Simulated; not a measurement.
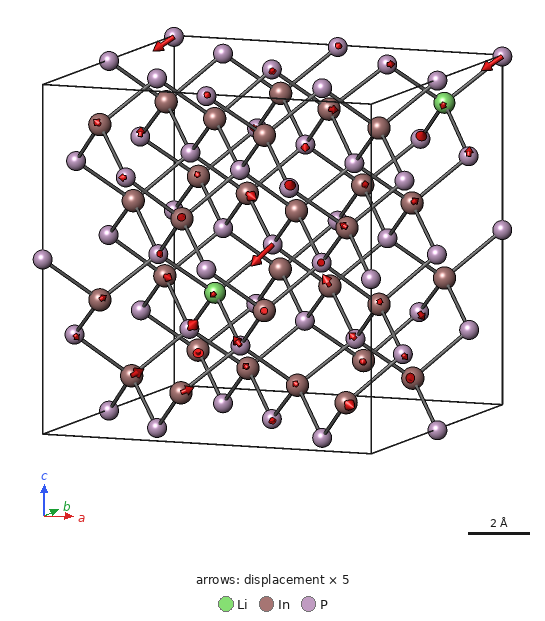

A relaxation of a defect cell of composition Li₂In₃₀P₃₂. The starting structure is drawn; red arrows show the displacements, magnified 5 times.

A ball-and-stick model of the cell of the calculation (origin shifted), seen slightly off an axis.

Level of theory: DFT, PBEsol, PAW, plane waves. Set-up: plane-wave cutoff 420 eV; k-point mesh 1 × 1 × 1; mesh shifted by (0.25, 0.25, 0.25); no spin polarisation; atoms relaxed in a fixed cell; force threshold 0.03 eV/Å; at most 80 steps.

> Which element moves most?

Phosphorus: up to 0.23 Å, against 0.11 Å for indium.

> What happened in the run?

After 3 geometry steps the energy has fallen by 0.731 eV per cell of the calculation. Largest force component: 0.62 eV/Å at the start, 0.0079 eV/Å at the end. The atom that moves furthest is a P atom (0.23 Å along [−2 −3 −3]). Largest moves by element: P 0.23 Å, In 0.11 Å, Li 0.05 Å. The cell stays as it was. Near-neighbour distances that change, for instance: Li–P 2.581 → 2.400 Å, Li–P 2.618 → 2.460 Å, Li–P 2.533 → 2.401 Å, Li–P 2.580 → 2.460 Å. Among the angles between lasting bonds that change: P–In–P 108.1° → 115.7°, In–P–In 111.4° → 104.6°, P–In–P 109.1° → 115.7°. Cost: 7.1 s on 1 × NVIDIA GB300 Max-Q with 8 threads of Arm Neoverse-V2, peak memory 2.1 GiB.
